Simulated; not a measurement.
Input

```
crystal:
  lattice:
    - [3.6255266333, 0.0, 0.0]
    - [-1.8127633166, 3.1397981665, 0.0]
    - [0.0, 0.0, 28.98516208]
  atoms:
    - { symbol: Ge, position: [0.3333333333, 0.6666666667, 0.3105036976] }
    - { symbol: Se, position: [0.6666666667, 0.3333333333, 0.3630044587] }
    - { symbol: Se, position: [0.0, 0.0, 0.2580029365] }
  periodic: [true, true, false]
basis:
  ecutwfc: 420
kpoints:
  mp_grid: { grid: [12, 12, 1] }
hamiltonian:
  xc: pbe
scf:
  occupations: { method: gaussian, width: 0.1 }
output:
  forces: true
  stress: true
  eigenvalues: true
  write_density: true
  write_potential: true
  elf: true
  volumetric_format: npy
relax:
  adjacent_minimum: "off"
  f_tol: 0.005
  max_steps: 80
  cell: { stress_2d_tol: 0.02 }
```

Launched as:

```sh
dft run input.yaml --threads 4 --pin off --max-ram 11264MiB --backend cpu --events-out ev --progress --plain --runs-dir out
```

Theory: DFT PBE, scalar-relativistic, plane waves, PAW.

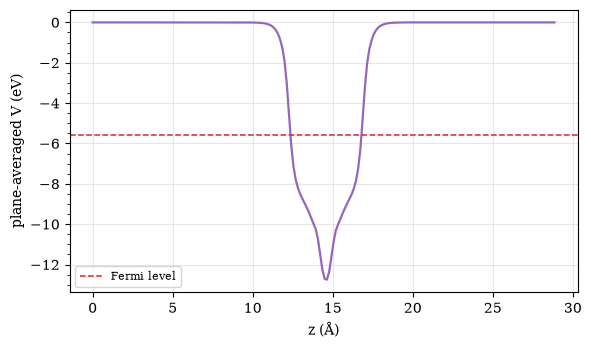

GeSe₂ (slab). Plane average of the electrostatic potential (local pseudopotential plus Hartree) felt by an electron across the slab.

In a PAW calculation such maps are meaningful between the atoms, not at the nuclei.

What is the work function?

The potential is flat in the vacuum, 5.60 eV above the Fermi level; this is the work function, the same on both faces.

What are the slab's thickness and the vacuum gap?

The outermost nuclei are 3.0 Å apart, in 3 atomic planes; the empty part of the cell is 26.0 Å wide.

A run of the PBE cell relaxation behind this (3 atoms in its input) took 8.3 s of wall time on 4 threads of Intel Xeon 6975P-C (Granite Rapids), with a peak memory of 0.8 GiB. The host was shared with other jobs. The program was a development build.
